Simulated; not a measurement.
## Ir(111) / 1 layer Os(0001) / Ir(111): resistance against film thickness

Aim: what a thin film of another metal adds to the resistance, first Ir(111) / 1 layer Os(0001) / Ir(111).

Method: plane-wave DFT, LDA, PAW files; ballistic transport by layer matching (Landauer), zero bias; PAW set soft_1.

## (1) Starting point

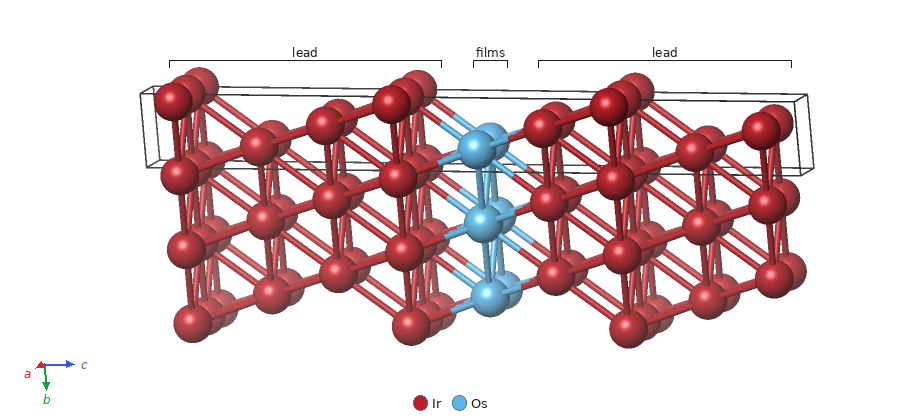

The cell as given, from the side, with the c axis across the page (iridium red, osmium blue). 2×3×1 cells are drawn. Some periodic images of atoms are drawn too.

The cell holds 9 atoms: 8 Ir and 1 Os. Its edges and angles: a = 2.715 Å, b = 2.715 Å, c = 19.924 Å, α = 90.0°, β = 90.0°, γ = 120.0°. It derives from Ir and Os. Regions: lead, 8 atoms (8 Ir); films, 1 atom (1 Os). The structure is stacked along c, and the current runs across the ab planes.

Coordinates:

```cif
data_structure
_symmetry_space_group_name_H-M 'P 1'
_symmetry_Int_Tables_number 1
_cell_length_a 2.7149
_cell_length_b 2.7149
_cell_length_c 19.9240
_cell_angle_alpha 90.000
_cell_angle_beta 90.000
_cell_angle_gamma 120.000
_cell_volume 127.18
loop_
_atom_site_label
_atom_site_type_symbol
_atom_site_fract_x
_atom_site_fract_y
_atom_site_fract_z
_atom_site_occupancy
Ir1 Ir 0.00000 0.00000 0.05563 1
Ir2 Ir 0.33333 0.66667 0.16689 1
Ir3 Ir 0.66667 0.33333 0.27814 1
Ir4 Ir 0.00000 0.00000 0.38940 1
Os5 Os 0.33333 0.66667 0.50000 1
Ir6 Ir 0.66667 0.33333 0.61060 1
Ir7 Ir 0.00000 0.00000 0.72186 1
Ir8 Ir 0.33333 0.66667 0.83311 1
Ir9 Ir 0.66667 0.33333 0.94437 1
```

## (2) With 1 layer

The film is laid into the lead at the lead's in-plane lattice, and the cell closes on the lead's own image. The mesh across the current, 30×30, is finer than the density's, because channels open and close sharply across the zone. Energies from -1 to 1 eV in steps of 0.036 eV cover the slope of the Fermi function at 300 K, so the program can form a conductance.

The input, input.yaml:

```yaml
crystal:
  lattice:
    - [2.7148657757, 0.0, 0.0]
    - [-1.3574328878, 2.3511427296, 0.0]
    - [0.0, 0.0, 19.9239915202]
  atoms:
    - { symbol: Ir, position: [0.0, 0.0, 0.055628377] }
    - { symbol: Ir, position: [0.3333333333, 0.6666666667, 0.166885131] }
    - { symbol: Ir, position: [0.6666666667, 0.3333333333, 0.278141885] }
    - { symbol: Ir, position: [0.0, 0.0, 0.389398639] }
    - { symbol: Os, position: [0.3333333333, 0.6666666667, 0.5] }
    - { symbol: Ir, position: [0.6666666667, 0.3333333333, 0.610601361] }
    - { symbol: Ir, position: [0.0, 0.0, 0.721858115] }
    - { symbol: Ir, position: [0.3333333333, 0.6666666667, 0.833114869] }
    - { symbol: Ir, position: [0.6666666667, 0.3333333333, 0.944371623] }
kpoints:
  mp_grid: { grid: [16, 16, 2] }
hamiltonian:
  xc: lda
  pseudopotentials: { kind: paw, paw: { folder: soft_1 }, xc_functional: pbe }
scf:
  occupations: { method: fermi_dirac, width: 0.1 }
output:
  transmission: { leads: [[0, 1]], kmesh: [30, 30], e_range: [-1.0, 1.0], de: 0.036 }
  write_potential: true
  write_density: true
  volumetric_format: npy
  elf: true
```

The run is started by

```
dft run input.yaml --threads 4 --pin off --max-ram 8192MiB --backend cpu --events-out ev --progress --plain --runs-dir out
```

Numbers of over 12 decimals in the logs are rounded to 6 here.

What it wrote:

```text
Engine: dft, aarch64-unknown-linux-gnu
Pseudopotentials: kind: paw
Pseudopotential: Ir, paw, valence charge 17, recommended cutoff 420 eV (normal), soft_1/Ir.paw
Pseudopotential: Os, paw, valence charge 16, recommended cutoff 420 eV (normal), soft_1/Os.paw
Functional definition: SPW92
  exchange = slater_x
  correlation = pw_c
Crystal: 9 atoms, lattice volume = 127.176 Å³
Basis set: ecut = 420 eV, 2509 PW (Γ)
Bands: 92, of which v1, the nominal top of the filled ones, is band 76 counted from 1 (75 counted from 0)
Symmetry: 12 space group operations
Space group: P-3m1 (ITA 164), of the structure as read, at distance tolerance 5.0e-5 Å
k-points: 60 of 512
Non-local potential: Ir, projectors of the file, l = 0: 3, l = 1: 2, l = 2: 2, l = 3: 1
Non-local potential: Os, projectors of the file, l = 0: 3, l = 1: 2, l = 2: 2, l = 3: 1
PAW form: soft (Blöchl's): semilocal exchange-correlation on the pseudo side does not see the compensation charge
PAW frozen core: Ir, regenerated for the run's functional, and the local potential with it (the file was generated under x = pbe(κ = 0.804, μ = 0.219515), c = pbe(β = 0.066725))
PAW frozen core: Os, regenerated for the run's functional, and the local potential with it (the file was generated under x = pbe(κ = 0.804, μ = 0.219515), c = pbe(β = 0.066725))
PAW one-centre angular grid: Ir, 590 points (default); XC on 64 Gauss nodes
PAW one-centre angular grid: Os, 590 points (default); XC on 64 Gauss nodes
Initial density: superposition of atomic densities (chi_scale 0.1, normalization cell)
Initial wavefunctions: pseudopotential atomic-orbital guess
Functional: x = slater, c = lda
SCF iter   1: F=—  HF=-104436.941064 eV  |F-HF|=—  |Δ(HF+E_count)|=         —  Δρ=5.19e-2  dr2=4.50e0  ethr=3.10e-3  ⟨swp⟩=5.4  Hψ=17898  notcnv=0  defer=32
preconditioner: auto → Kerker (q_TF=auto, 2.811 Å⁻¹)  [metal: Δε(μ)=0.008 eV  Ē_g=7.249 eV  σ=0.100 eV  W_gap=0.02  n_scr=46 (ndim 8)  ℏωp=29.5 eV  f_vac=0.000  D(μ)=8.36/eV (n_scr^D=98)]
SCF iter   2: F=—  HF=-104436.221931 eV  |F-HF|=—  |Δ(HF+E_count)|=   7.19e-1  Δρ=2.78e-2  dr2=1.68e0  ethr=2.96e-3  ⟨swp⟩=2.0  Hψ=6881  notcnv=0  defer=127
SCF iter   3: F=—  HF=-104435.955318 eV  |F-HF|=—  |Δ(HF+E_count)|=   2.67e-1  Δρ=3.07e-3  dr2=8.50e-2  ethr=1.10e-3  ⟨swp⟩=2.0  Hψ=8348  notcnv=0  defer=127
SCF iter   4: F=—  HF=-104435.953371 eV  |F-HF|=—  |Δ(HF+E_count)|=   1.95e-3  Δρ=6.89e-4  dr2=1.18e-2  ethr=5.59e-5  ⟨swp⟩=1.0  Hψ=5733  notcnv=0  defer=127
SCF iter   5: F=—  HF=-104435.953288 eV  |F-HF|=—  |Δ(HF+E_count)|=   8.32e-5  Δρ=3.36e-4  dr2=1.35e-4  ethr=7.76e-6  ⟨swp⟩=1.0  Hψ=5393  notcnv=0  defer=127
SCF iter   6: F=—  HF=-104435.953266 eV  |F-HF|=—  |Δ(HF+E_count)|=   2.27e-5  Δρ=4.13e-5  dr2=2.31e-5  ethr=8.85e-8  ⟨swp⟩=2.0  Hψ=7804  notcnv=0  defer=127
SCF iter   7: F=—  HF=-104435.953247 eV  |F-HF|=—  |Δ(HF+E_count)|=   1.84e-5  Δρ=1.01e-5  dr2=7.65e-7  ethr=1.52e-8  ⟨swp⟩=1.0  Hψ=5494  notcnv=0  defer=127
SCF iter   8: F=—  HF=-104435.953247 eV  |F-HF|=—  |Δ(HF+E_count)|=   5.26e-8  Δρ=2.35e-6  dr2=1.35e-7  ethr=6.58e-11  ⟨swp⟩=6.5  Hψ=12324  notcnv=0
SCF iter   9: F=-104435.953247 eV  HF=-104435.953247 eV  |F-HF|=2.75e-9  |Δ(HF+E_count)|=   4.44e-9  Δρ=6.85e-7  dr2=2.98e-9  ethr=6.58e-11  ⟨swp⟩=2.0  Hψ=7042  notcnv=0
SCF 1 converged in 9 iterations: F = -104435.953247 eV  dr2 = 2.98e-9
  greatest PAW one-centre occupation: 1.000 electrons in one spin orbital (limit 2), on the Ir atom at site 5 (counted from 0), in its partial waves of l = 0
transmission: 328 of 3276 steps passed
transmission: 656 of 3276 steps passed
[...]
transmission: 3276 of 3276 steps passed
SCF converged after 9 iterations
Free energy (F): -104435.953247 eV
Harris-Foulkes:  -104435.953247 eV  (|F-HF|=2.75e-9)
Internal energy: -104435.674168 eV  (E = F + TS)
E sigma→0 (E₀):  -104435.813708 eV
Entropy (-TS):   -0.279079 eV (-31.009 meV/atom)
Fermi energy:    25.452156 eV
--- Per-component energies (eV) ---
  E_band       = -784.036130
  E_kinetic    = 4818.514926
  E_local      = -9788.045553  (includes V_loc(G=0)·N_el)
  E_nonlocal   = 1777.580005
  E_hartree    = 3628.954823
  E_xc         = -2068.074752
  E_vxc        = -2302.685332  (∫ρ·V_xc dr)
  E_paw        = -80734.721724  (= ΣΔE_a)
  E_vpaw       = -2547.313462  (= ΣTr[D̂ρ^β])
  E_aug_tail   = 0.003046  (compensation charges beyond the density's cutoff)
  E_ewald      = -22073.541229
  E_core_change = 3.656288  (= ΣΔE_core)
  E_smearing   = -0.279079  (= −TS)
  E_closure    = 0.000000  (closes the sum)
  Σ components = -104435.953247   (vs F -104435.953247, Δ=0.00e0)
--- Band table (eV; the first three rows and the last of 60) ---
  k-point 0: bands = [... 72 lower, 24.2021, 24.2021, 24.2254, 24.2625, 24.2625, 24.3069, 24.3183, 24.3183, ... 12 higher]
  k-point 1: bands = [... 72 lower, 24.1144, 24.1752, 24.1752, 24.2420, 24.2420, 24.5010, 24.5010, 24.6698, ... 12 higher]
  k-point 2: bands = [... 72 lower, 23.8625, 23.8780, 23.9934, 23.9969, 24.2523, 24.3328, 24.5037, 24.5425, ... 12 higher]
  k-point 59: bands = [... 72 lower, 25.3655, 25.5193, 25.8718, 25.8946, 25.9421, 26.0165, 26.1580, 26.3131, ... 12 higher]
--- Transmission ---
  basis      : 55 plane waves across, 36 finite elements along
  points     : 91, standing for a mesh of 30 x 30
  filling    : by the input's occupations and mesh, since the crystals that have channels conduct as metals do. If one of these is a semiconductor, that mesh has misplaced its level
  energies   : 56 from -1.000000 to 0.980000 eV about the Fermi level, 0.036000 eV apart; the leads are filled to 0.000000 eV, and channels, transmission and decay are at 0.008000 eV
  crystal 0  : Ir1, at the sites [0, 1], period 2.2167 Å, over 17.73 Å; its Hamiltonian steps by up to 6.2 meV
    offset         : up to 0.0000 Å between an atom of the period and one for which it stands
    filled         : 3.3 meV over the level at which it is neutral
    channels       : 1.588889e0 a spin
    conductance    : 1.9412e15 S/m² at 300 K; may be off by some 0.0 % by where its bands' edges are placed, 6.0 % from the k-mesh, 0.0 % from the distance to neutral
    slowest decay  : 0.0110 /Å at (0.3333, 0.3333)
  junction   : crystal 0 to crystal 0, 0.70 to 18.41 Å
    transmission   : 1.177167e0 a spin
    conductance    : 1.4235e15 S/m² at 300 K (1.3038e15 on every other point, 1.4201e15 on every other energy)
    error estimate : 0.2 % from the energy spacing and 0.8 % from band edges of the leads and from resonances (wavevectors taken as independent; lower de), 5.3 % from the k-mesh, 2.2 % from the steps of its leads' Hamiltonians or their offsets (lay more layers), 0.0 % from the distance to neutral
    resistance     : 1.8744e-4 Ω µm² beyond half of each lead's own
```

Wall time 1.7 min (4 threads of Arm Neoverse V1, shared host); peak memory 0.82 GiB; 6.1 min of CPU time.

This step gave:

```
free energy                                                                : -104435.9532 eV
energy at zero smearing                                                    : -104435.8137 eV
Fermi energy                                                               : 25.45 eV
cell area                                                                  : 6.383 Å²
step of the lead's potential                                               : 6.2 meV
ballistic conductance of the lead                                          : 1.94e15 S/m²
estimated errors of the lead's conductance                                 : 0, 6, 0 % (band edges, k-mesh, distance from neutral)
lead conductance per cell                                                  : 1.599 G₀
conductance of the junction                                                : 1.42e15 S/m²
junction conductance per cell                                              : 1.173 G₀
estimated errors of the junction's conductance                             : 0.2, 0.8, 5.3, 2.2, 0 % (energy step, band edges, k-mesh, leads' steps, distance from neutral)
area resistance that the stack adds (contact term taken off, spin by spin) : 0.1874 fΩ m²
```

Per spin. Table of transmission, zone mean by energy, zero at the Fermi level:

| energy (eV) | transmission, zone mean |
| --- | --- |
| -1.000 | 1.18 |
| -0.892 | 1.12 |
| -0.784 | 1.07 |
| -0.640 | 1.12 |
| -0.532 | 1.14 |
| -0.424 | 1.11 |
| -0.316 | 1.08 |
| -0.172 | 1.13 |
| -0.064 | 1.17 |
| 0.008 | 1.18 |
| 0.044 | 1.18 |
| 0.152 | 1.18 |
| 0.296 | 1.20 |
| 0.404 | 1.22 |
| 0.512 | 1.26 |
| 0.584 | 1.30 |
| 0.620 | 1.30 |
| 0.764 | 1.21 |
| 0.872 | 1.10 |
| 0.980 | 1.01 |

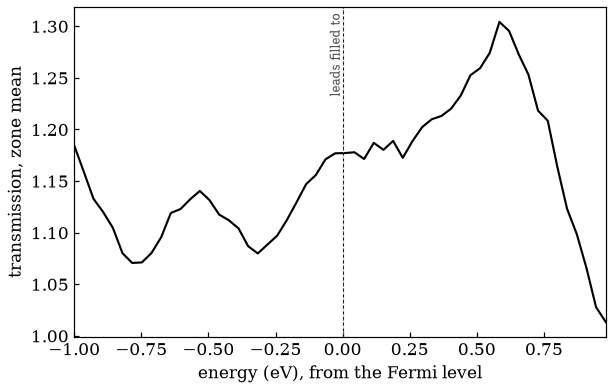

Transmission, zone mean, plotted against energy.

Per spin. The open channels, zone mean, lead by energy, zero at the Fermi level:

| energy (eV) | open channels, zone mean, lead |
| --- | --- |
| -1.000 | 1.56 |
| -0.784 | 1.46 |
| -0.604 | 1.54 |
| -0.388 | 1.47 |
| -0.208 | 1.58 |
| 0.008 | 1.59 |
| 0.188 | 1.65 |
| 0.404 | 1.79 |
| 0.584 | 2.04 |
| 0.800 | 1.90 |

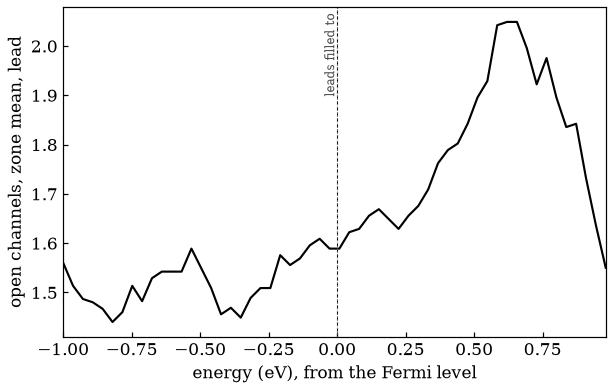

Open channels, zone mean, lead against energy.

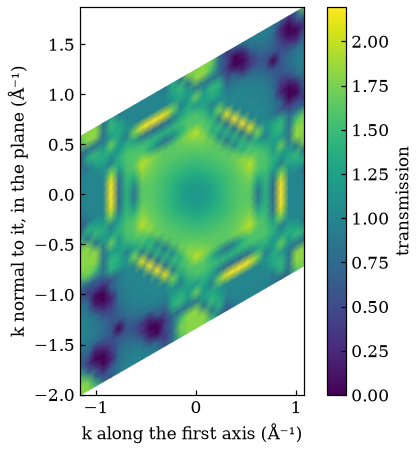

Transmission over k1 and k2. At 0.0080 eV from the Fermi level.

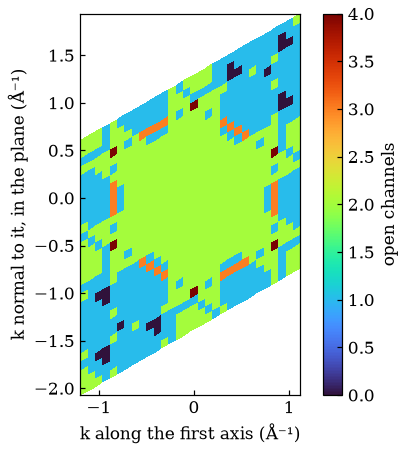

Open channels over k1 and k2. At 0.0080 eV from the Fermi level.

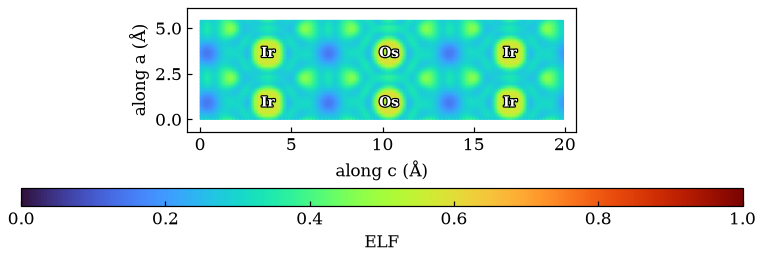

ELF in the ca plane at fractional y = 0.667, with atoms of Ir and Os within 0.2 Å of it. It is the smooth field of the valence electrons, not physical close to the nuclei.

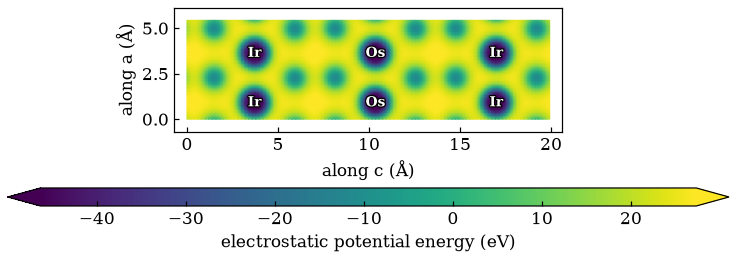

Electrostatic potential energy in the ca plane at fractional y = 0.667, with atoms of Ir and Os within 0.2 Å of it. With pseudopotentials it is smooth inside the atoms' cores, unlike the true potential.

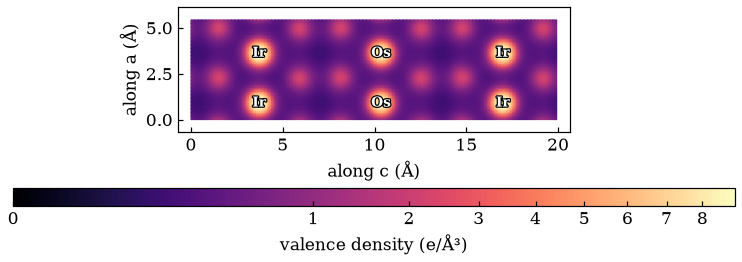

Valence density in the ca plane at fractional y = 0.667, with atoms of Ir and Os within 0.2 Å of it. It is the smooth field of the valence electrons, not physical close to the nuclei. The colour scale is stretched toward low values.

The lead's potential steps by 6.2 meV from period to period, small in itself. The program estimates the junction's conductance to 5.3 % from the k-mesh, 0 % from the leads' distance from neutral and 2.2 % from their steps.

By hand: 1/G − 1/G_lead = 1/1.423 − 1/1.941 = 0.187 fΩ m² with G in 10¹⁵ S/m².

## (3) With 3 layers, k-mesh 16×16×1, film layers 3

The stack now holds 3 film layers; the k-mesh follows the cell, and the energies span -0.27 to 0.27 eV.

System of this step: Ir(111) / 3 layers Os(0001) / Ir(111). The cell holds 11 atoms: 8 Ir and 3 Os. Its edges and angles: a = 2.715 Å, b = 2.715 Å, c = 24.305 Å, α = 90.0°, β = 90.0°, γ = 120.0°. It derives from Ir and Os. Regions: lead, 8 atoms (8 Ir); films, 3 atoms (3 Os). The structure is stacked along c, and the current runs across the ab planes.

The input, input.yaml:

```yaml
crystal:
  lattice:
    - [2.7148657757, 0.0, 0.0]
    - [-1.3574328878, 2.3511427296, 0.0]
    - [0.0, 0.0, 24.3051165842]
  atoms:
    - { symbol: Ir, position: [0.0, 0.0, 0.0456010695] }
    - { symbol: Ir, position: [0.3333333333, 0.6666666667, 0.1368032086] }
    - { symbol: Ir, position: [0.6666666667, 0.3333333333, 0.2280053477] }
    - { symbol: Ir, position: [0.0, 0.0, 0.3192074868] }
    - { symbol: Os, position: [0.3333333333, 0.6666666667, 0.4098723709] }
    - { symbol: Os, position: [0.6666666667, 0.3333333333, 0.5] }
    - { symbol: Os, position: [0.3333333333, 0.6666666667, 0.5901276291] }
    - { symbol: Ir, position: [0.6666666667, 0.3333333333, 0.6807925132] }
    - { symbol: Ir, position: [0.0, 0.0, 0.7719946523] }
    - { symbol: Ir, position: [0.3333333333, 0.6666666667, 0.8631967914] }
    - { symbol: Ir, position: [0.6666666667, 0.3333333333, 0.9543989305] }
kpoints:
  mp_grid: { grid: [16, 16, 1] }
hamiltonian:
  xc: lda
  pseudopotentials: { kind: paw, paw: { folder: soft_1 }, xc_functional: pbe }
scf:
  occupations: { method: fermi_dirac, width: 0.1 }
output:
  transmission:
    leads: [[0, 1]]
    kmesh: [30, 30]
    e_range: [-0.27, 0.27]
    de: 0.036
  write_potential: true
  write_density: true
  volumetric_format: npy
```

What it wrote:

```text
[...]
Crystal: 11 atoms, lattice volume = 155.140 Å³
Basis set: ecut = 420 eV, 3087 PW (Γ)
Bands: 111, of which v1, the nominal top of the filled ones, is band 92 counted from 1 (91 counted from 0)
Symmetry: 6 space group operations
[...]
k-points: 30 of 256 (time reversal used)
[...]
--- Transmission ---
  basis      : 55 plane waves across, 45 finite elements along
  points     : 91, standing for a mesh of 30 x 30
[...]
filled         : 1.7 meV over the level at which it is neutral
    channels       : 1.582222e0 a spin
[...]
slowest decay  : 0.0632 /Å at (0.4000, 0.1667)
  junction   : crystal 0 to crystal 0, 0.70 to 22.79 Å
    transmission   : 8.509905e-1 a spin
[...]
resistance     : 4.5931e-4 Ω µm² beyond half of each lead's own
[key lines of the parts left out:]
SCF converged after 9 iterations
Free energy (F): -126674.969345 eV
Fermi energy:    25.499108 eV
```

Run time: 63 s. Hardware: 4 threads; peak memory 0.84 GiB.

Numbers from this step:

* free energy: -126674.9693 eV
* energy at zero smearing: -126674.8076 eV
* Fermi energy: 25.50 eV
* step of the lead's potential: 4.6 meV
* estimated errors of the lead's conductance: 0, 6.1, 0 % (band edges, k-mesh, distance from neutral)
* conductance of the junction: 1.03e15 S/m²
* junction conductance per cell: 0.8452 G₀
* estimated errors of the junction's conductance: 0.2, 0, 5.3, 1.6, 0 % (energy step, band edges, k-mesh, leads' steps, distance from neutral)
* area resistance that the stack adds (contact term taken off, spin by spin): 0.4593 fΩ m²

Per spin. Table of transmission, zone mean by energy, zero at the Fermi level:

| energy (eV) | transmission, zone mean |
| --- | --- |
| -0.270 | 0.825 |
| -0.234 | 0.823 |
| -0.198 | 0.828 |
| -0.162 | 0.834 |
| -0.126 | 0.837 |
| -0.090 | 0.824 |
| -0.054 | 0.835 |
| -0.018 | 0.843 |
| 0.018 | 0.851 |
| 0.054 | 0.858 |
| 0.090 | 0.853 |
| 0.126 | 0.854 |
| 0.162 | 0.850 |
| 0.198 | 0.840 |
| 0.234 | 0.844 |
| 0.270 | 0.845 |

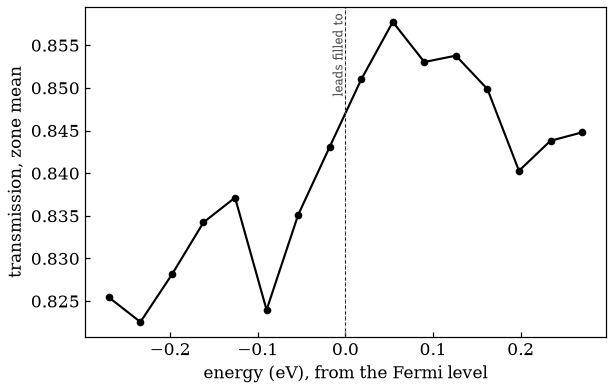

Transmission, zone mean against energy.

The conductance of the junction is 1.0e15 S/m², 28 % under the 1.4e15 S/m² of the last finished run.

[end of part 1 of 2]

[Logs are printed without paths, hosts, clocks, repeated set-up lines and the standing remarks that a program may print on its own settings, such as how far it seeks lower states.]

[Hosts, paths, dates, database ids (printed as entryN), source tags and the programs' standing remarks are cut or masked in the printed files.]
